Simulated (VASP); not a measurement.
# Geometry relaxation, with input and output: MoTe2 (part 4 of 4)

MoTe2 (Pmn2₁, 12 atoms in the cell); Kohn-Sham DFT of a periodic cell, rev-vdW-DF2, VASP PAW PBE potentials, recommended, no spin polarisation (VASP 6.6.1); cutoff 600 eV, 8×4×2 k-mesh, Gaussian smearing of 0.03 eV. 

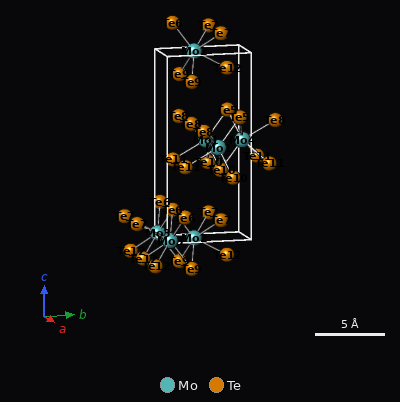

*The geometry at step 10 of the log (ball-and-stick view of the cell of the calculation, seen slightly off an axis; bonded neighbours outside the cell are drawn too; atoms are numbered from 1 in the order of the input).*

**Parts of OUTCAR, continued**
```
 k-point     5 :       0.5000    0.0000    0.0000
  band No.  band energies     occupation
      1     -52.9996      2.00000
      2     -52.9996      2.00000
      3     -52.9963      2.00000
      4     -52.9963      2.00000
      5     -27.3551      2.00000
      6     -27.3551      2.00000
      7     -27.3480      2.00000
      8     -27.3480      2.00000
      9     -27.1461      2.00000
     10     -27.1461      2.00000
     11     -27.1423      2.00000
     12     -27.1423      2.00000
     13     -26.9536      2.00000
     14     -26.9536      2.00000
     15     -26.9526      2.00000
     16     -26.9526      2.00000
     17      -3.0836      2.00000
     18      -3.0836      2.00000
     19      -2.8308      2.00000
     20      -2.8308      2.00000
     21      -2.7798      2.00000
     22      -2.7798      2.00000
     23      -2.7046      2.00000
     24      -2.7046      2.00000
     25       2.9495      2.00000
     26       2.9495      2.00000
     27       2.9880      2.00000
     28       2.9880      2.00000
     29       3.2023      2.00000
     30       3.2023      2.00000
     31       3.3562      2.00000
     32       3.3562      2.00000
     33       4.0691      2.00000
     34       4.0691      2.00000
     35       4.1947      2.00000
     36       4.1947      2.00000
     37       5.0618      2.00000
     38       5.0618      2.00000
     39       5.2221      2.00000
     40       5.2221      2.00000
     41       5.3694      2.00000
     42       5.3694      2.00000
     43       5.5390      2.00000
     44       5.5390      2.00000
     45       6.1219      2.00000
     46       6.1219      2.00000
     47       6.3242      2.00000
     48       6.3242      2.00000
     49       6.4590      2.00000
     50       6.4590      2.00000
     51       6.6047      2.00000
     52       6.6047      2.00000
     53       9.0129      0.00000
     54       9.0129      0.00000
     55       9.1058      0.00000
     56       9.1058      0.00000
     57       9.1874      0.00000
     58       9.1874      0.00000
     59       9.3738      0.00000
     60       9.3738      0.00000
     61       9.7346      0.00000
     62       9.7346      0.00000

 [... the levels of 18 k-points are left out ...]

 k-point    24 :       0.3750    0.2500    0.5000
  band No.  band energies     occupation
      1     -53.0104      2.00000
      2     -53.0104      2.00000
      3     -52.9871      2.00000
      4     -52.9871      2.00000
      5     -27.3444      2.00000
      6     -27.3444      2.00000
      7     -27.3369      2.00000
      8     -27.3369      2.00000
      9     -27.1578      2.00000
     10     -27.1578      2.00000
     11     -27.1326      2.00000
     12     -27.1326      2.00000
     13     -26.9852      2.00000
     14     -26.9852      2.00000
     15     -26.9203      2.00000
     16     -26.9203      2.00000
     17      -3.5232      2.00000
     18      -3.5232      2.00000
     19      -3.0700      2.00000
     20      -3.0700      2.00000
     21      -2.9085      2.00000
     22      -2.9085      2.00000
     23      -2.5312      2.00000
     24      -2.5312      2.00000
     25       2.6059      2.00000
     26       2.6059      2.00000
     27       3.0591      2.00000
     28       3.0591      2.00000
     29       3.3813      2.00000
     30       3.3813      2.00000
     31       3.6972      2.00000
     32       3.6972      2.00000
     33       4.2044      2.00000
     34       4.2044      2.00000
     35       4.5870      2.00000
     36       4.5870      2.00000
     37       4.8793      2.00000
     38       4.8793      2.00000
     39       4.9832      2.00000
     40       4.9832      2.00000
     41       5.6902      2.00000
     42       5.6902      2.00000
     43       5.9846      2.00000
     44       5.9846      2.00000
     45       6.1402      2.00000
     46       6.1402      2.00000
     47       6.4660      2.00000
     48       6.4660      2.00000
     49       6.5945      2.00000
     50       6.5945      2.00000
     51       6.9857      2.00000
     52       6.9857      2.00000
     53       8.6379      0.00000
     54       8.6379      0.00000
     55       9.0591      0.00000
     56       9.0591      0.00000
     57       9.3070      0.00000
     58       9.3070      0.00000
     59       9.6260      0.00000
     60       9.6260      0.00000
     61      10.1499      0.00000
     62      10.1499      0.00000

 [... further k-points ...]

------------------------ aborting loop because EDIFF is reached ----------------------------------------

  FORCE on cell =-STRESS in cart. coord.  units (eV):
  Direction    XX          YY          ZZ          XY          YZ          ZX
  --------------------------------------------------------------------------------------
  -------------------------------------------------------------------------------------
  Total        0.0239450      0.0563651      0.0333839      0.0000000      0.0000000      0.0000000
  in kB        0.1252686      0.2948747      0.1746484      0.0000000      0.0000000      0.0000000
  external PRESSURE =       0.1982639 kB  Pullay stress =       0.0000000 kB

 VOLUME and BASIS-vectors are now :
 -----------------------------------------------------------------------------
  energy-cutoff  :      600.00
  volume of cell :      306.26
      direct lattice vectors                 reciprocal lattice vectors
     3.499336257  0.000000000  0.000000000     0.285768479  0.000000000  0.000000000
     0.000000000  6.346718052  0.000000000     0.000000000  0.157561750  0.000000000
     0.000000000  0.000000000 13.789496721     0.000000000  0.000000000  0.072518963

 POSITION                                       TOTAL-FORCE (eV/Angst)
 -----------------------------------------------------------------------------------
      0.00000      3.85388      6.89950         0.000000     -0.004351      0.003939
      1.74967      2.49284      0.00476         0.000000      0.004351      0.003939
      0.00000      0.20961      0.20453         0.000000      0.002815     -0.000669
      1.74967      6.13711      7.09927         0.000000     -0.002815     -0.000669
      0.00000      5.47952      9.06717         0.000000     -0.004373      0.003873
      1.74967      0.86720      2.17242         0.000000      0.004373      0.003873
      0.00000      4.06369      1.54238         0.000000      0.003117     -0.001734
      1.74967      2.28303      8.43712         0.000000     -0.003117     -0.001734
      0.00000      1.85609     11.82725         0.000000      0.001354     -0.004973
      1.74967      4.49063      4.93250         0.000000     -0.001354     -0.004973
      0.00000      1.36298      5.55620         0.000000     -0.002128     -0.000437
      1.74967      4.98374     12.45095         0.000000      0.002128     -0.000437
 -----------------------------------------------------------------------------------
    total drift:                                0.000000      0.000000     -0.000301

  FREE ENERGIE OF THE ION-ELECTRON SYSTEM (eV)
  ---------------------------------------------------
  free  energy   TOTEN  =       -48.5018466963 eV

  energy  without entropy=      -48.4991008624  energy(sigma->0) =      -48.50047378

Total vdW correction in eV:     15.0851340

 reached required accuracy - stopping structural energy minimisation
```

**CONTCAR**
```
Te2Mo
   1.00000000000000
     3.4993362571392619    0.0000000000000000    0.0000000000000000
     0.0000000000000000    6.3467180520243645    0.0000000000000000
     0.0000000000000000    0.0000000000000000   13.7894967211108135
  Mo              Te
     4     8
Direct
     0.0000000000000000    0.6072235108958670    0.5003448770554446
     0.5000000000000000    0.3927764891041259    0.0003448770554446
     0.0000000000000000    0.0330264238862751    0.0148319715127520
     0.5000000000000000    0.9669735761137247    0.5148319715127520
     0.0000000000000000    0.8633620978573188    0.6575416453956211
     0.5000000000000000    0.1366379021426812    0.1575416453956211
     0.0000000000000000    0.6402824430530004    0.1118515384241332
     0.5000000000000000    0.3597175569469993    0.6118515384241334
     0.0000000000000000    0.2924482434307721    0.8576998434910005
     0.5000000000000000    0.7075517565692278    0.3576998434910005
     0.0000000000000000    0.2147538877681462    0.4029301241210499
     0.5000000000000000    0.7852461122318537    0.9029301241210500

  0.00000000E+00  0.00000000E+00  0.00000000E+00
  0.00000000E+00  0.00000000E+00  0.00000000E+00
  0.00000000E+00  0.00000000E+00  0.00000000E+00
  0.00000000E+00  0.00000000E+00  0.00000000E+00
  0.00000000E+00  0.00000000E+00  0.00000000E+00
  0.00000000E+00  0.00000000E+00  0.00000000E+00
  0.00000000E+00  0.00000000E+00  0.00000000E+00
  0.00000000E+00  0.00000000E+00  0.00000000E+00
  0.00000000E+00  0.00000000E+00  0.00000000E+00
  0.00000000E+00  0.00000000E+00  0.00000000E+00
  0.00000000E+00  0.00000000E+00  0.00000000E+00
  0.00000000E+00  0.00000000E+00  0.00000000E+00
```

**Trajectory as extended XYZ (Å, eV, eV/Å), 8 of the 19 frames kept, from step=0 to step=18**
```
12
Lattice="3.4770 0.0000 0.0000 0.0000 6.3350 0.0000 0.0000 0.0000 13.8890" Properties=species:S:1:pos:R:3:forces:R:3 step=0 energy=-48.48869
Mo    0.0000    3.8339    6.9487    0.0000   0.1663   0.0744
Mo    1.7385    2.5011    0.0042    0.0000  -0.1663   0.0744
Mo    0.0000    0.1907    0.2042    0.0000   0.1608  -0.0332
Mo    1.7385    6.1443    7.1487    0.0000  -0.1608  -0.0332
Te    0.0000    5.4646    9.1070    0.0000   0.0154   0.1236
Te    1.7385    0.8704    2.1625    0.0000  -0.0154   0.1236
Te    0.0000    4.0576    1.5625    0.0000  -0.0144  -0.0024
Te    1.7385    2.2774    8.5070    0.0000   0.0144  -0.0024
Te    0.0000    1.8372   11.9348    0.0000   0.0332  -0.1146
Te    1.7385    4.4978    4.9903    0.0000  -0.0332  -0.1146
Te    0.0000    1.3684    5.5931    0.0000  -0.0113  -0.0477
Te    1.7385    4.9666   12.5376    0.0000   0.0113  -0.0477
12
Lattice="3.4851 0.0000 0.0000 0.0000 6.3542 0.0000 0.0000 0.0000 13.8995" Properties=species:S:1:pos:R:3:forces:R:3 step=3 energy=-48.49784
Mo    0.0000    3.8567    6.9571    0.0000   0.0002  -0.0191
Mo    1.7426    2.4974    0.0073    0.0000  -0.0002  -0.0191
Mo    0.0000    0.2022    0.2033    0.0000   0.0024   0.0143
Mo    1.7426    6.1520    7.1531    0.0000  -0.0024   0.0143
Te    0.0000    5.4828    9.1186    0.0000   0.0349   0.0572
Te    1.7426    0.8714    2.1688    0.0000  -0.0349   0.0572
Te    0.0000    4.0690    1.5608    0.0000   0.0000  -0.0530
Te    1.7426    2.2852    8.5106    0.0000   0.0000  -0.0530
Te    0.0000    1.8456   11.9404    0.0000   0.0424  -0.0355
Te    1.7426    4.5086    4.9906    0.0000  -0.0424  -0.0355
Te    0.0000    1.3718    5.5970    0.0000  -0.0015   0.0361
Te    1.7426    4.9824   12.5467    0.0000   0.0015   0.0361
12
Lattice="3.4892 0.0000 0.0000 0.0000 6.3488 0.0000 0.0000 0.0000 13.8888" Properties=species:S:1:pos:R:3:forces:R:3 step=5 energy=-48.49968
Mo    0.0000    3.8569    6.9513    0.0000  -0.0294  -0.0199
Mo    1.7446    2.4919    0.0069    0.0000   0.0294  -0.0199
Mo    0.0000    0.2054    0.2038    0.0000  -0.0266   0.0195
Mo    1.7446    6.1434    7.1482    0.0000   0.0266   0.0195
Te    0.0000    5.4808    9.1158    0.0000   0.0243   0.0417
Te    1.7446    0.8680    2.1714    0.0000  -0.0243   0.0417
Te    0.0000    4.0653    1.5553    0.0000  -0.0065  -0.0310
Te    1.7446    2.2835    8.4997    0.0000   0.0065  -0.0310
Te    0.0000    1.8474   11.9285    0.0000   0.0313  -0.0379
Te    1.7446    4.5014    4.9841    0.0000  -0.0313  -0.0379
Te    0.0000    1.3703    5.5950    0.0000  -0.0111   0.0276
Te    1.7446    4.9785   12.5394    0.0000   0.0111   0.0276
12
Lattice="3.4964 0.0000 0.0000 0.0000 6.3452 0.0000 0.0000 0.0000 13.8628" Properties=species:S:1:pos:R:3:forces:R:3 step=8 energy=-48.50126
Mo    0.0000    3.8556    6.9364    0.0000   0.0065   0.0096
Mo    1.7482    2.4895    0.0050    0.0000  -0.0065   0.0096
Mo    0.0000    0.2065    0.2065    0.0000   0.0135  -0.0298
Mo    1.7482    6.1387    7.1379    0.0000  -0.0135  -0.0298
Te    0.0000    5.4823    9.1058    0.0000  -0.0116   0.0096
Te    1.7482    0.8628    2.1744    0.0000   0.0116   0.0096
Te    0.0000    4.0616    1.5460    0.0000  -0.0116   0.0123
Te    1.7482    2.2835    8.4774    0.0000   0.0116   0.0123
Te    0.0000    1.8527   11.8999    0.0000  -0.0050  -0.0017
Te    1.7482    4.4924    4.9685    0.0000   0.0050  -0.0017
Te    0.0000    1.3672    5.5890    0.0000  -0.0163   0.0000
Te    1.7482    4.9779   12.5204    0.0000   0.0163   0.0000
12
Lattice="3.4966 0.0000 0.0000 0.0000 6.3462 0.0000 0.0000 0.0000 13.8418" Properties=species:S:1:pos:R:3:forces:R:3 step=10 energy=-48.50141
Mo    0.0000    3.8558    6.9262    0.0000  -0.0015   0.0037
Mo    1.7483    2.4904    0.0053    0.0000   0.0015   0.0037
Mo    0.0000    0.2067    0.2050    0.0000   0.0064  -0.0045
Mo    1.7483    6.1395    7.1259    0.0000  -0.0064  -0.0045
Te    0.0000    5.4829    9.0931    0.0000  -0.0079   0.0242
Te    1.7483    0.8633    2.1723    0.0000   0.0079   0.0242
Te    0.0000    4.0607    1.5441    0.0000   0.0054   0.0175
Te    1.7483    2.2854    8.4650    0.0000  -0.0054   0.0175
Te    0.0000    1.8536   11.8804    0.0000  -0.0008  -0.0242
Te    1.7483    4.4926    4.9595    0.0000   0.0008  -0.0242
Te    0.0000    1.3652    5.5812    0.0000   0.0016  -0.0168
Te    1.7483    4.9810   12.5021    0.0000  -0.0016  -0.0168
12
Lattice="3.4984 0.0000 0.0000 0.0000 6.3474 0.0000 0.0000 0.0000 13.8275" Properties=species:S:1:pos:R:3:forces:R:3 step=13 energy=-48.50161
Mo    0.0000    3.8560    6.9191    0.0000  -0.0022  -0.0076
Mo    1.7492    2.4913    0.0054    0.0000   0.0022  -0.0076
Mo    0.0000    0.2076    0.2042    0.0000   0.0048   0.0128
Mo    1.7492    6.1398    7.1180    0.0000  -0.0048   0.0128
Te    0.0000    5.4829    9.0865    0.0000  -0.0039   0.0057
Te    1.7492    0.8644    2.1728    0.0000   0.0039   0.0057
Te    0.0000    4.0611    1.5444    0.0000   0.0126   0.0033
Te    1.7492    2.2862    8.4581    0.0000  -0.0126   0.0033
Te    0.0000    1.8546   11.8651    0.0000   0.0041  -0.0051
Te    1.7492    4.4928    4.9513    0.0000  -0.0041  -0.0051
Te    0.0000    1.3641    5.5744    0.0000   0.0073  -0.0091
Te    1.7492    4.9833   12.4881    0.0000  -0.0073  -0.0091
12
Lattice="3.4991 0.0000 0.0000 0.0000 6.3450 0.0000 0.0000 0.0000 13.8038" Properties=species:S:1:pos:R:3:forces:R:3 step=15 energy=-48.50176
Mo    0.0000    3.8540    6.9067    0.0000  -0.0079  -0.0056
Mo    1.7495    2.4910    0.0048    0.0000   0.0079  -0.0056
Mo    0.0000    0.2093    0.2050    0.0000  -0.0059  -0.0061
Mo    1.7495    6.1356    7.1069    0.0000   0.0059  -0.0061
Te    0.0000    5.4794    9.0745    0.0000  -0.0036   0.0099
Te    1.7495    0.8656    2.1726    0.0000   0.0036   0.0099
Te    0.0000    4.0604    1.5444    0.0000   0.0132  -0.0069
Te    1.7495    2.2846    8.4463    0.0000  -0.0132  -0.0069
Te    0.0000    1.8550   11.8404    0.0000   0.0012   0.0065
Te    1.7495    4.4899    4.9385    0.0000  -0.0012   0.0065
Te    0.0000    1.3628    5.5625    0.0000   0.0023   0.0022
Te    1.7495    4.9822   12.4644    0.0000  -0.0023   0.0022
12
Lattice="3.4993 0.0000 0.0000 0.0000 6.3467 0.0000 0.0000 0.0000 13.7895" Properties=species:S:1:pos:R:3:forces:R:3 step=18 energy=-48.50185
Mo    0.0000    3.8539    6.8995    0.0000  -0.0044   0.0039
Mo    1.7497    2.4928    0.0048    0.0000   0.0044   0.0039
Mo    0.0000    0.2096    0.2045    0.0000   0.0028  -0.0007
Mo    1.7497    6.1371    7.0993    0.0000  -0.0028  -0.0007
Te    0.0000    5.4795    9.0672    0.0000  -0.0044   0.0039
Te    1.7497    0.8672    2.1724    0.0000   0.0044   0.0039
Te    0.0000    4.0637    1.5424    0.0000   0.0031  -0.0017
Te    1.7497    2.2830    8.4371    0.0000  -0.0031  -0.0017
Te    0.0000    1.8561   11.8272    0.0000   0.0014  -0.0050
Te    1.7497    4.4906    4.9325    0.0000  -0.0014  -0.0050
Te    0.0000    1.3630    5.5562    0.0000  -0.0021  -0.0004
Te    1.7497    4.9837   12.4510    0.0000   0.0021  -0.0004
```

This output came from the following input.

**INCAR**
```
SYSTEM = Te2Mo
PREC     = Accurate       ! precision mode
ENCUT    = 600            ! plane-wave cutoff, eV
EDIFF    = 1E-6           ! SCF threshold, eV
ISMEAR   = 0              ! smearing method
SIGMA    = 0.03           ! smearing width, eV
LREAL    = .False.        ! projectors in reciprocal space
LASPH    = .True.         ! aspherical terms in the spheres
NELM     = 80             ! most SCF steps
ALGO     = Normal         ! electronic algorithm
ISIF     = 3              ! what is computed and relaxed
LWAVE    = .False.        ! write WAVECAR
LCHARG   = .False.        ! write CHGCAR
GGA      = MK             ! functional
LUSE_VDW = .True.       
AGGAC    = 0.0          
PARAM1   = 0.1234       
PARAM2   = 0.711357     
ZAB_VDW  = -1.8867      
IBRION   = 2              ! ionic algorithm
NSW      = 90             ! ionic steps
EDIFFG   = -0.01          ! ionic threshold
KPAR     = 4
```

**KPOINTS**
```
Automatic mesh
0
Gamma
  8 4 2
  0 0 0
```

**POSCAR**
```
Te2Mo
1.0
    3.4770000000      0.0000000000      0.0000000000
    0.0000000000      6.3350000000      0.0000000000
    0.0000000000      0.0000000000     13.8890000000
Mo Te
4 8
Direct
    0.0000000000      0.6052000000      0.5003000000
    0.5000000000      0.3948000000      0.0003000000
    0.0000000000      0.0301000000      0.0147000000
    0.5000000000      0.9699000000      0.5147000000
    0.0000000000      0.8626000000      0.6557000000
    0.5000000000      0.1374000000      0.1557000000
    0.0000000000      0.6405000000      0.1125000000
    0.5000000000      0.3595000000      0.6125000000
    0.0000000000      0.2900000000      0.8593000000
    0.5000000000      0.7100000000      0.3593000000
    0.0000000000      0.2160000000      0.4027000000
    0.5000000000      0.7840000000      0.9027000000
```

Command:
```bash
cat potpaw_PBE.64/Mo_sv/POTCAR potpaw_PBE.64/Te/POTCAR > POTCAR
mpirun -np 4 vasp_std > vasp.out
```

**Summary**

- outcome: converged
- space group (tolerance 0.01 Å): Pmn2₁ (31)
- electrons treated: 104
- free energy: −48.5018 eV
- gap on the k-point mesh: none (metallic)
- pressure: 0.02 GPa
- final volume: 306.26 Å³
- largest force (length of the vector) at the end: 0.006 eV/Å
- final cell: a = 3.499 Å, b = 6.347 Å, c = 13.789 Å, α = 90.00°, β = 90.00°, γ = 90.00°
- hardware: 4 threads of Intel Xeon (Sapphire Rapids), 64 GiB of memory available, shared host
- wall time: 57 min (CPU time 3.8 h)
- peak memory: 1.6 GiB
